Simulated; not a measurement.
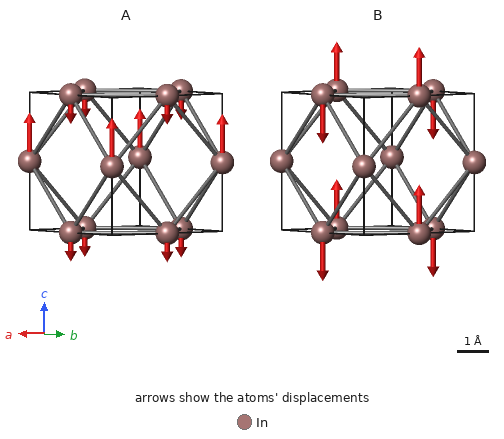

Modes of crystalline In (a generated structure), space group Pm-3m (No. 221), at the zone centre (one member of each degenerate set). The red arrows are the displacements of the atoms (eigenvector over the root of the mass), of arbitrary overall length and sign. Style: ball-and-stick. Shown: the cell of the calculation, from a free direction.

Computed with DFT PBE, scalar-relativistic, plane waves, PAW.

The frequencies depend somewhat on the k-mesh and the smearing.

Which are infrared-active and which Raman-active?

A is T₁u, infrared-active by symmetry (121 cm⁻¹). B is T₂u, silent by symmetry (neither infrared- nor Raman-active) (46 cm⁻¹). The crystal has a centre of inversion, so no mode is both. In a metal the free carriers screen the infrared response.

The PBE phonon run behind this needed 17 min of wall time on one thread of Intel Xeon at 2.5 GHz (Skylake/Cascade Lake), with a peak memory of 1.5 GiB. The host was shared with other jobs. The program was a development build.
